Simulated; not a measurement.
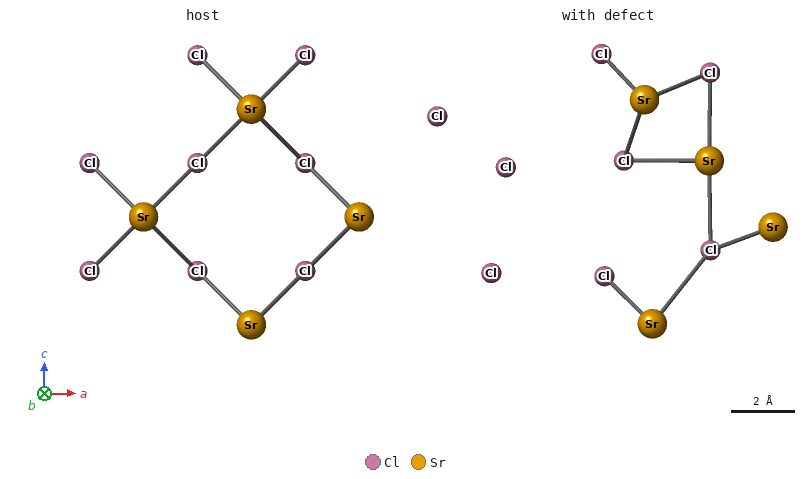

Left: perfect SrCl$_{2}$. Right: the same region with a pair of point defects, after relaxing the atoms in a supercell of 96 sites. Style: ball-and-stick. Shown: the atoms within 6.0 Å of one point, in a slice 4.2 Å thick across the line of sight, along the b axis.

Theory: DFT, PBEsol, PAW, plane waves. (plane-wave cutoff 420 eV; k-point mesh 1 × 1 × 1; mesh shifted by (0.25, 0.25, 0.25); no spin polarisation) Fermi-Dirac smearing of 0.01 eV. The axes drawn are those of the host's conventional cell.

Question: Which defect is it?

Answer: A chlorine atom is replaced by strontium and a strontium atom is replaced by chlorine, the two sites 5.7 Å apart.

The charge state of the cell is 0.

Question: How does the lattice respond?

Answer: In the host the Cl atom has 4 Sr at 2.99 Å, 6 Cl at 3.45 Å; the Sr atom ends with 6 Cl at 2.74 to 2.86 Å. In the host the Sr atom has 8 Cl at 2.99 Å; the Cl atom ends with 3 Sr at 2.85 to 2.99 Å, 1 Cl at 3.19 Å. Of the host's atoms, a chlorine atom moves furthest from its site, by 2.80 Å. The Sr atom itself moves about 0.10 Å from where it was put, the exact value depending on how a shift of the host is counted. The Cl atom itself moves about 2.63 Å from where it was put, the exact value depending on how a shift of the host is counted.

Time and hardware: the PBEsol relaxation behind this (96 atoms in its input) took 62 s (wall time) on one NVIDIA GB300 GPU, with 8 threads of Arm Neoverse V2. Command: `dft run in.yaml --threads 8 --pin off --max-ram 118750MiB --runs-dir r --events-out ev --progress --plain --backend cuda --devices 0,`. The machine was shared, so the time is rough. The program was a development build.
